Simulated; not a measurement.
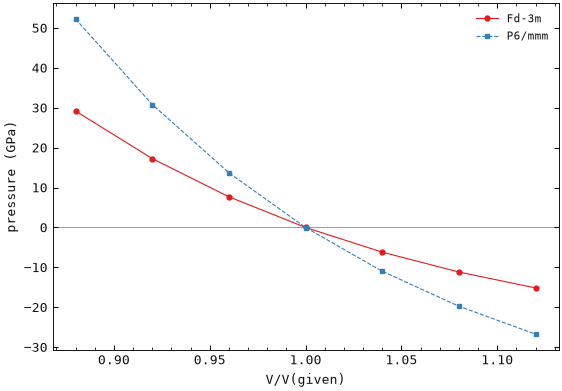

The plot gives the computed pressure against V/V(given), with one curve for each structure, for Fe.

Calculation: plane-wave DFT, scalar-relativistic PAW made under PBE with cores redone for the functional, no dispersion; the given relaxed cell is scaled uniformly, energy at zero smearing counts from the unscaled cell, pressure at the given Fermi-Dirac smearing is positive in compression. Level: r2SCAN, no spin polarisation.

```json
{"setting": "wave cutoff", "value": "500 eV"}
{"setting": "smearing width", "value": "0.1 eV"}
```

Settings that differ: Fd-3m: k mesh 13×13×13; P6/mmm: k mesh 11×11×15; V(given) differs: Fd-3m 13.93 Å³/atom, P6/mmm 10.07 Å³/atom.

Give the values behind the plot as a table.

Fd-3m:
```tsv
V/V(given)	pressure (GPa)
0.88	29.17
0.92	17.25
0.96	7.68
1.00	-0.01
1.04	-6.20
1.08	-11.18
1.12	-15.17
```

P6/mmm:
```tsv
V/V(given)	pressure (GPa)
0.88	52.23
0.92	30.81
0.96	13.69
1.00	-0.02
1.04	-10.99
1.08	-19.76
1.12	-26.75
```

Note: held non-magnetic: a magnetic state may lie lower.

Run times: 14 timed runs behind this (r2SCAN equation of state; inputs of 2 to 3 atoms) needed 8.5 to 39 s of wall time each (median 19 s), on one thread of Intel Xeon Platinum 8259CL (Skylake/Cascade Lake). The hosts were shared, so the times are rough. The program was a development build.
